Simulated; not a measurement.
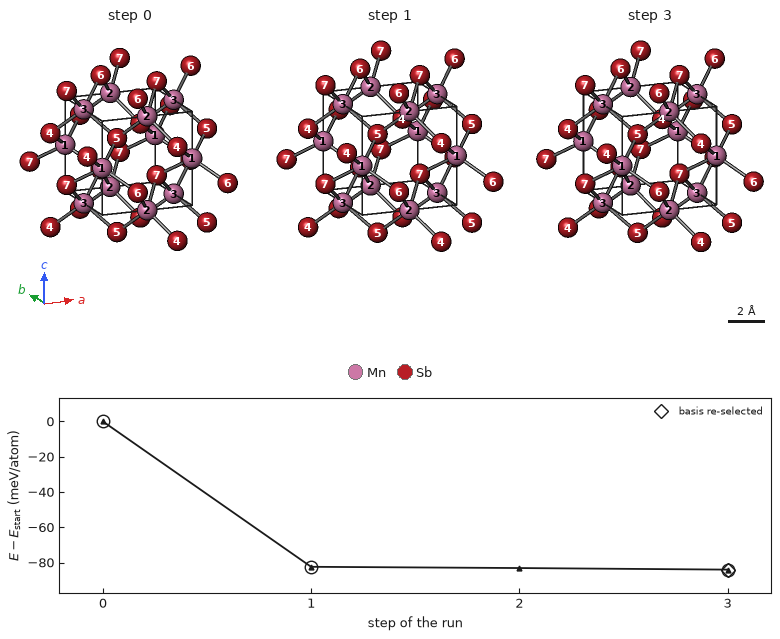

Frames of a relaxation of crystalline Mn$_{3}$Sb$_{4}$ (a generated structure, set up in P-43m) (coarse preliminary run), marked on the history of the run. A ball-and-stick model of the cell of the calculation, seen slightly off an axis.

Method: DFT PBE, scalar-relativistic, plane waves, PAW. Settings: plane-wave cutoff 420 eV; k-point mesh 4 × 4 × 4; occupations gaussian; smearing width 0.1 eV; collinear spin; cell and atoms relaxed; force threshold 0.04 eV/Å; at most 70 steps.

Describe the path.

Answer. Over 2 accepted moves (3 points after the start) the energy falls by 84.0 meV per atom. Largest force component: 0.43 eV/Å at the start, 0.023 eV/Å at the end. The pressure goes from 8.54 to 0.08 GPa. The SCF was repeated once at an unchanged geometry on a basis and grid sized afresh for the cell, which shifted the energy by 0.9 meV per atom at most. The largest moves relative to the cell, 0.010 Å, are those of Sb4, Sb5, Sb6 and Sb7. Sb4 goes along [1 1 1]. Mn stays in place. The drawn cell changes as follows: a = b = c 5.532 → 5.797 Å (+4.8 %); the volume changes by +15.1 %. Near-neighbour distances that change, for instance: Mn1–Sb4 2.503 → 2.619 Å. The space group stays P-43m (No. 215). Energy changes below include the shifts from bases selected anew. From step 0 to 1: Sb atoms move most (0.03 Å), volume +15.5 %, energy −82.4 meV per atom. From step 1 to 3: Sb atoms move most (0.02 Å), volume −0.4 %, energy −1.6 meV per atom.

| step | E − E(0), meV/atom | largest force component, eV/Å | pressure, GPa | volume, Å³/atom | note |
| --- | --- | --- | --- | --- | --- |
| 0 | 0.00 | 0.4335 | 8.54 | 24.185 |  |
| 1 | -82.41 | 0.0433 | 0.20 | 27.939 |  |
| 2 | -83.11 | 0.0232 | 0.06 | 27.830 |  |
| 3 | -84.01 | 0.0230 | 0.08 | 27.830 | same geometry, new basis |

Cost: the PBE cell relaxation behind this (7 atoms in its input) took 54 s (wall time) on one thread of AMD EPYC 9R14 (Zen 4), with a peak memory of 0.62 GiB. Command: `dft run input.yaml --threads 1 --pin off --max-ram 2560MiB --backend cpu --events-out ev --progress --plain --runs-dir out`. The host was shared, and the program was a development build.
